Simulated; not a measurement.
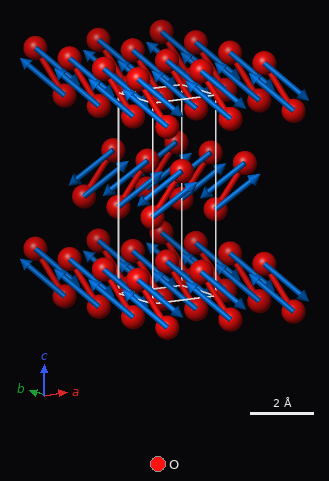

This is a relaxation of a crystal of O (built on the iodine_64 type) (coarse preliminary run). The starting structure is drawn; blue arrows show the displacements (the part carried along by the change of the cell is left out), magnified 3 times.

A ball-and-stick model of the cell of the calculation, repeated 2 × 3 × 1 with one cell outlined, seen slightly off an axis.

Case: iodine type (Cmce, No. 64).

Method: DFT PBEsol, scalar-relativistic, plane waves, PAW. Set-up: plane-wave cutoff 420 eV; k-point mesh 6 × 6 × 4; occupations gaussian; smearing width 0.1 eV; no spin polarisation; cell and atoms relaxed; force threshold 0.04 eV/Å; at most 70 steps.

**What did the optimiser do to the structure, and how much energy did it gain?**

The energy falls by 9.265 eV per cell of the calculation in 23 accepted moves (31 points after the start). The largest force component goes from 4.1 to 0.017 eV/Å. The pressure goes from −28.36 to 0.04 GPa. The line search rejected the trial steps at points 3, 20 of the run, counted from 0. At 6 points the geometry stayed and the basis and grid were re-selected for the new cell (energy shift of 30.3 meV per cell of the calculation at most each time). The largest moves relative to the cell, 0.63 Å, are those of O atoms. Cell: a = b 2.902 → 2.324 Å (−19.9 %), c 6.527 → 8.552 Å (+31.0 %), γ 66.9° → 90.0°. Volume −8.6 %. Among the contacts that change: O–O 1.804 → 1.205 Å. The space group (tolerance 0.01 Å) goes from Cmce (No. 64) to I4/mmm (No. 139). The run took about 17 core-seconds on a shared host.
